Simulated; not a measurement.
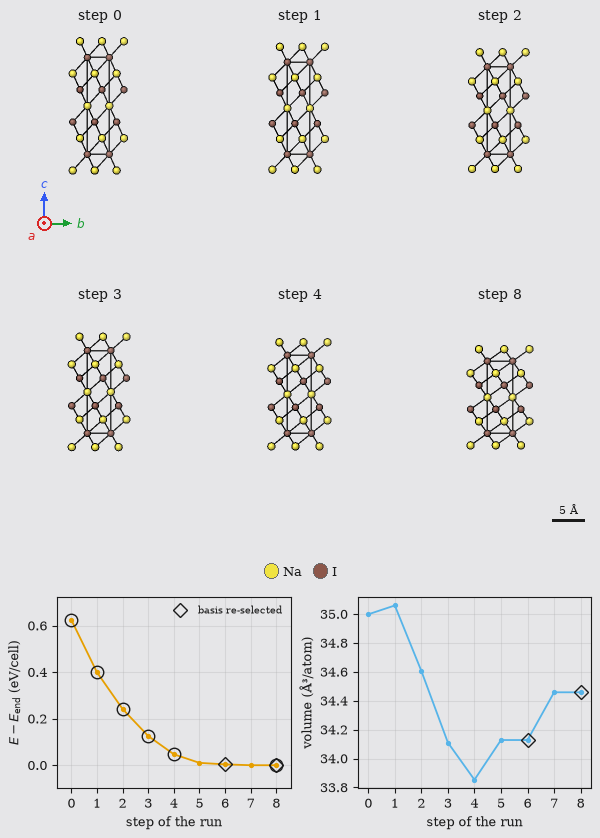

Frames of a relaxation of a crystal of NaI (a generated structure, set up in R-3m) (coarse preliminary run), marked on the history of the run. The picture is a ball-and-stick view of the conventional cell (3 times the calculation's cell), seen along the a axis. Lengths and directions refer to the drawn axes.

Theory: DFT PBE, scalar-relativistic, plane waves, PAW. Settings: plane-wave cutoff 420 eV; k-point mesh 6 × 6 × 6; occupations gaussian; smearing width 0.1 eV; no spin polarisation; cell and atoms relaxed; force threshold 0.04 eV/Å; at most 70 steps.

### Describe the path.

No atom moves by more than 0.005 Å relative to the cell. The volume changes by −1.5 %, with a = b 3.987 → 4.585 Å (+15.0 %), c 15.255 → 11.355 Å (−25.6 %). Near-neighbour distances that change, for instance: I–Na 3.430 → 3.254 Å. Among the angles between lasting bonds that change: Na–I–Na 108.9° → 90.4°, I–Na–I 71.1° → 89.6°, Na–I–Na 71.1° → 89.6°. The space group, which depends on the tolerance, stays R-3m (No. 166). Over 6 accepted moves (8 points after the start) the energy falls by 0.624 eV per cell of the calculation. All forces vanish by symmetry, so only the cell relaxes. Pressure: 0.22 GPa at the start and 0.15 GPa at the end. The SCF was repeated twice at an unchanged geometry on a basis and grid sized afresh for the cell, which shifted the energy by 6.5 meV per cell of the calculation at most. Energy changes below include the shifts from bases selected anew. From step 0 to 1: volume +0.2 %, energy −0.225 eV per cell of the calculation. From step 1 to 2: volume −1.3 %, energy −0.158 eV per cell of the calculation. From step 2 to 3: volume −1.4 %, energy −0.116 eV per cell of the calculation. From step 3 to 4: volume −0.8 %, energy −78.5 meV per cell of the calculation. From step 4 to 8: volume +1.8 %, energy −47.1 meV per cell of the calculation.

| step | E − E(0), meV/atom | pressure, GPa | volume, Å³/atom | note |
| --- | --- | --- | --- | --- |
| 0 | 0.00 | 0.22 | 34.998 |  |
| 1 | -112.53 | 0.00 | 35.060 |  |
| 2 | -191.38 | 0.11 | 34.606 |  |
| 3 | -249.37 | 0.30 | 34.110 |  |
| 4 | -288.63 | 0.38 | 33.853 |  |
| 5 | -307.06 | 0.08 | 34.128 |  |
| 6 | -310.32 | 0.30 | 34.128 | same geometry, new basis |
| 7 | -312.16 | 0.15 | 34.459 |  |
| 8 | -312.18 | 0.15 | 34.459 | same geometry, new basis |

Time and hardware: the PBE cell relaxation behind this (2 atoms in its input) took 20 s on one thread of Arm Neoverse V2, with a peak memory of 0.36 GiB. The command was `dft run input.yaml --threads 1 --pin off --max-ram 2048MiB --backend cpu --events-out ev --progress --plain --runs-dir out`. The host was shared with other jobs. The program was a development build.
